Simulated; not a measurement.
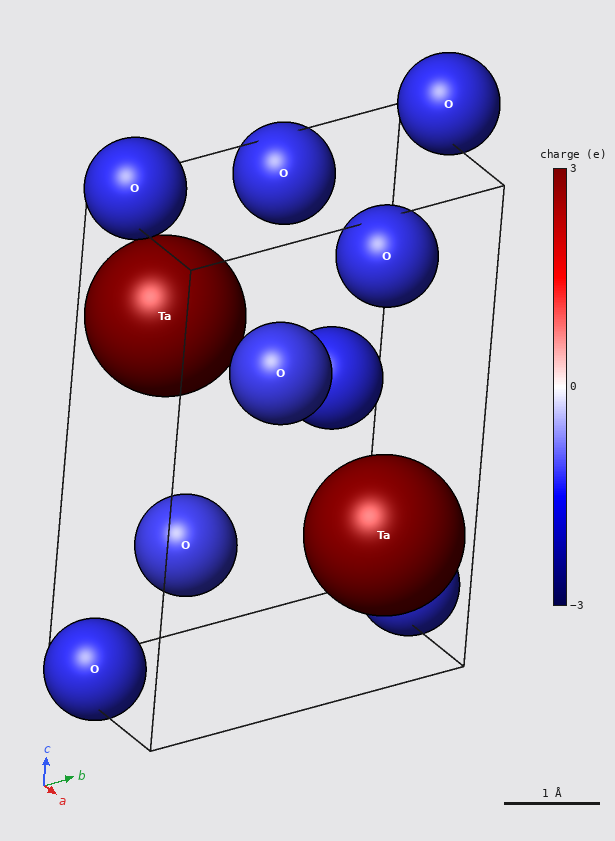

The crystal in a spheres-only representation, seen slightly off an axis. The lines enclose the simulation cell; boundary atoms appear with their images. The atoms of this Ta$_{2}$O$_{5}$ cell are coloured by their Bader charge.

Theory: DFT, PAW plane waves, BLYP. Numerical settings: E_cut = 420 eV, a 5×5×4 k-point mesh, Fermi-Dirac smearing of 0.1 eV, no spin polarisation. The pressure of the cell is 72 GPa.

Q: Which atoms are positive and which negative?

A: Most positive: Ta; most negative: O. Charges: about Ta +2.8 to +2.9 e; O -1.2 to -1.1 e.

Note that this is a known structure type with the cell strained and the atoms shaken on purpose, and that it hasn't been relaxed. It was the input of a calculation with the program.

At this level of theory the cell isn't at rest (compressed, at 72 GPa and force components up to 13.6 eV/Å), so its distances can differ from those at equilibrium, the more so the softer the solid.

Cost: the run behind this (7 atoms in its input) took 82 s (wall time) on 2 threads (processor not recorded). The program was a development build.
